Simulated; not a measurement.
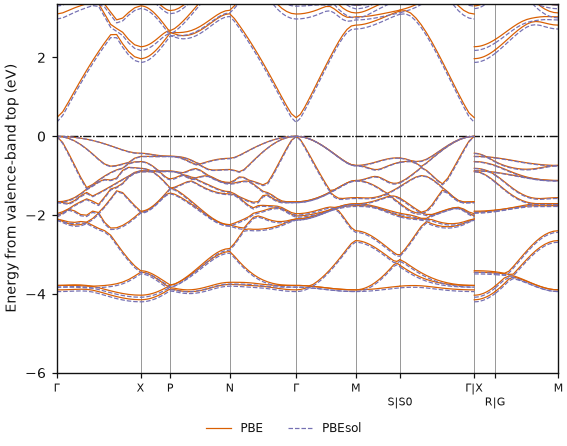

Band structures of Cd4TeSe3, space group I-42m, 8 atoms in the cell, by two methods on the same cell. Each is counted from its own valence-band top.

**How do the methods compare?**

PBE gives a gap of 0.47 eV along the path and PBEsol gives a gap of 0.35 eV along the path. Over the top 3 filled bands the two differ by 0.01 eV on average.

Settings. PBE: DFT PBE, scalar-relativistic, plane waves, PAW, no spin polarisation, 8×8×8 k mesh, 420 eV cutoff, Gaussian smearing of 0.02 eV. PBEsol: DFT PBEsol, scalar-relativistic, plane waves, PAW, no spin polarisation, 8×8×8 k mesh, 420 eV cutoff, Gaussian smearing of 0.02 eV.

The structure is an invented one, so it need not be a known or stable phase. Spin-orbit coupling is left out, which matters for Te.

Timing: of two timed runs behind this (inputs of 8 atoms), the shorter needed 3.8 min of wall time and the longer 3.9 min, on 4 threads of Arm Neoverse V2. The hosts were shared with other jobs. The program was a development build.
